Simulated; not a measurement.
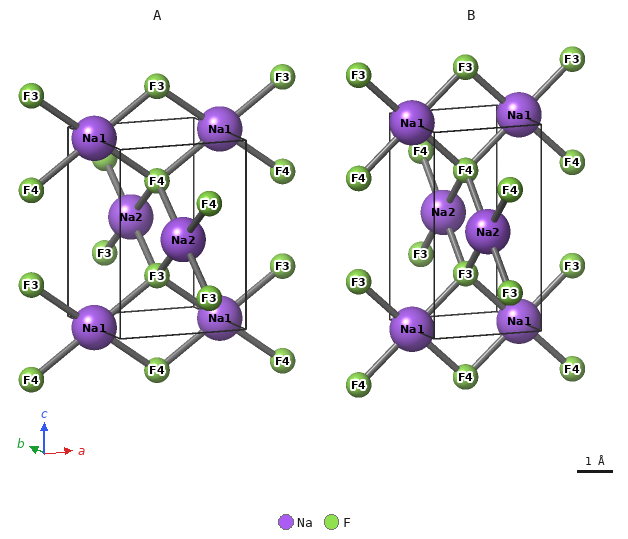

Two geometries of a crystal of NaF (a generated structure, set up in P4_2/mmc), drawn at one scale. One is the start of a relaxation, the other its converged end. The picture is a ball-and-stick view of the cell of the calculation, seen slightly off an axis.

These are results of an electronic-structure code, DFT PBE, scalar-relativistic, plane waves, PAW, not measurements. Settings: plane-wave cutoff 420 eV; k-point mesh 6 × 6 × 4; occupations gaussian; smearing width 0.02 eV; no spin polarisation; cell and atoms relaxed; force threshold 0.01 eV/Å; at most 80 steps.

Which geometry has the lower energy?

Structure B is the relaxed one. No atom moves by more than 0.005 Å relative to the cell. Cell: a = b 3.914 → 3.332 Å (−14.9 %), c 5.536 → 6.039 Å (+9.1 %). Volume −21.0 %. Among the contacts that change: Na1–F3 2.397 → 2.248 Å. Among the angles between lasting bonds that change: F3–Na1–F4 70.5° → 84.4°, F3–Na1–F3 109.5° → 95.6°, Na1–F3–Na1 109.5° → 95.6°. The space group stays P4_2/mmc (No. 131). After 7 accepted moves (9 points after the start) the energy has fallen by 144 meV per atom. All forces vanish by symmetry, so only the cell relaxes. The pressure goes from −3.27 to −0.02 GPa. The SCF was repeated twice at an unchanged geometry on a basis and grid sized afresh for the cell, which shifted the energy by 0.6 meV per atom at most. The run took 30 s on 1 thread of Arm Neoverse V1, with other jobs on the host, peak memory 0.34 GiB.
